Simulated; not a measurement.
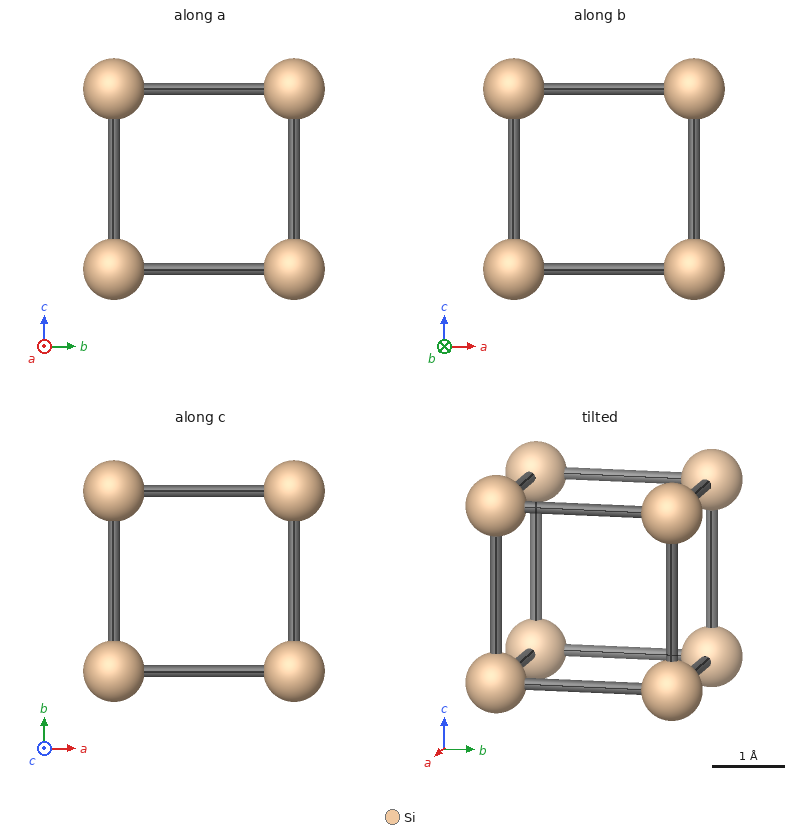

Ball-and-stick representation of a periodic structure, projected along the a axis, along the b axis, along the c axis and slightly off an axis. Atoms at the boundary of the conventional unit cell (the box) are drawn once for each face, edge or corner they touch.

Lattice parameters: a = 2.5328 Å, b = 2.5328 Å, c = 2.5328 Å, α = 90.000°, β = 90.000°, γ = 90.000°.

Q: From the views, write a CIF in P1 with every atom of the cell.

A:
```cif
data_structure
_symmetry_space_group_name_H-M 'P 1'
_symmetry_Int_Tables_number 1
_cell_length_a 2.5328
_cell_length_b 2.5328
_cell_length_c 2.5328
_cell_angle_alpha 90.000
_cell_angle_beta 90.000
_cell_angle_gamma 90.000
_cell_volume 16.25
loop_
_atom_site_label
_atom_site_type_symbol
_atom_site_fract_x
_atom_site_fract_y
_atom_site_fract_z
_atom_site_occupancy
Si1 Si 0.0000 0.0000 0.0000 1
```

Its origin is a structure type filled with this element by a generator (whether the element takes this form wasn't checked). The structure drawn was relaxed with DFT PBE, scalar-relativistic, plane waves, PAW.

Timing: the PBE cell relaxation behind this took 30 s of wall time on one thread (processor not recorded). The program was a development build.
